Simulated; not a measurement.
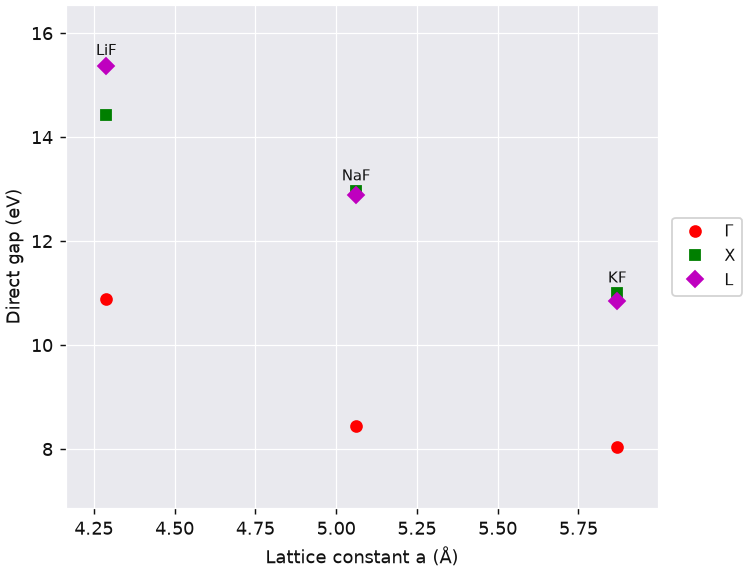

Direct gap at each named k point, for three zincblende crystals against the lattice constant, each in a cell relaxed with r2SCAN. All by the program with PBE0, without spin-orbit coupling, no moments; potentials: built-in PAW set.

Q: How does the value at Γ change from Li to K?

A: LiF 10.88, NaF 8.44 and KF 8.03 eV: it falls at each step to the heavier element.

```csv
compound,a (Å),k mesh,Γ (eV),X (eV),L (eV),smallest gap found (eV)
LiF,4.289,8×8×8,10.88,14.44,15.37,10.88
NaF,5.063,6×6×6,8.44,12.96,12.88,8.44
KF,5.871,6×6×6,8.03,11.00,10.85,7.82
```

The k mesh is thin for exact exchange. The PAW data sets were made with another functional. The usual form of LiF is rocksalt. The usual form of NaF is rocksalt. The usual form of KF is rocksalt. In KF the smallest gap is indirect or lies off these points.

Time and hardware: 3 timed runs behind this (PBE0 single point; inputs of 2 atoms) needed 16 to 42 s of wall time each, on 2 threads of Arm Neoverse V1 (where recorded). Some hosts were shared, and the program was a development build.
